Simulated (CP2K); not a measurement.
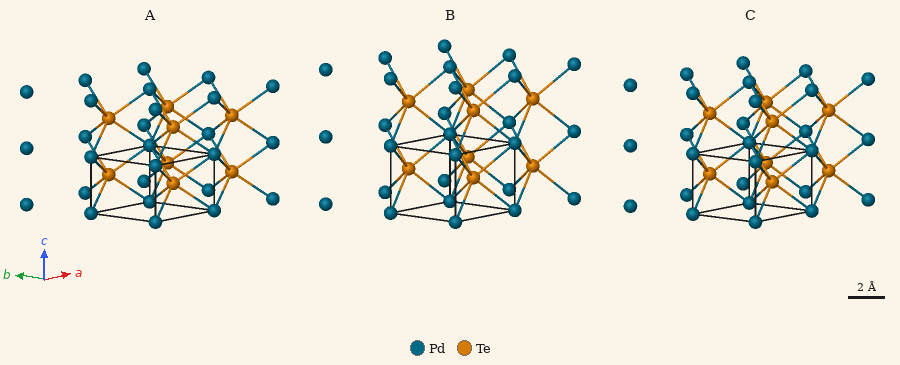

3 geometries from one relaxation of crystalline TePd (a generated structure, set up in P-6m2), in shuffled order. The picture is a ball-and-stick view of the cell of the calculation, repeated 2 × 2 × 2 with one cell outlined, seen from a free direction.

The run lets cell and atoms move.

Theory: Kohn-Sham DFT of a periodic cell, WC, GTH-PBE with UZH-TZVP basis in CP2K. (k-point mesh 6 × 6 × 5; occupations fermi-dirac; smearing width 0.05 eV; target pressure 0 GPa; optimiser BFGS; no spin polarisation)

Q: Order the frames from highest to lowest energy.

A: B, C, A. They are steps 0, 9, 16, at +301 meV per atom, +17.1 meV per atom relative to the last. The atoms keep their places relative to the cell (all moves are under 0.005 Å). The drawn cell changes as follows: a 4.035 → 3.989 Å (−1.1 %), b 4.035 → 3.993 Å (−1.0 %), c 3.938 → 3.300 Å (−16.2 %), γ 120.0° → 120.5°; the volume changes by −18.4 %. Near-neighbour distances that change, for instance: Te–Te 3.938 → 3.300 Å, Pd–Te 3.050 → 2.824 Å. Bond angles that change, for instance: Te–Pd–Te 80.4° → 71.4°, Pd–Te–Pd 80.4° → 71.5°, Te–Pd–Te 82.8° → 89.6°. Within 0.06 Å the space group is P-6m2 at the start and P-6m2 at the end; at a tighter tolerance small leftover displacements or strains of the cell lower it. After 16 geometry steps the energy has fallen by 301 meV per atom.

Cost: the WC cell relaxation behind this (2 atoms in its input) took 6.4 min on one thread of Arm Neoverse V2. Command: `OMP_NUM_THREADS=1 cp2k.psmp -i tepd_vcrelax.inp -o tepd_vcrelax.out`. The host was shared with other jobs.
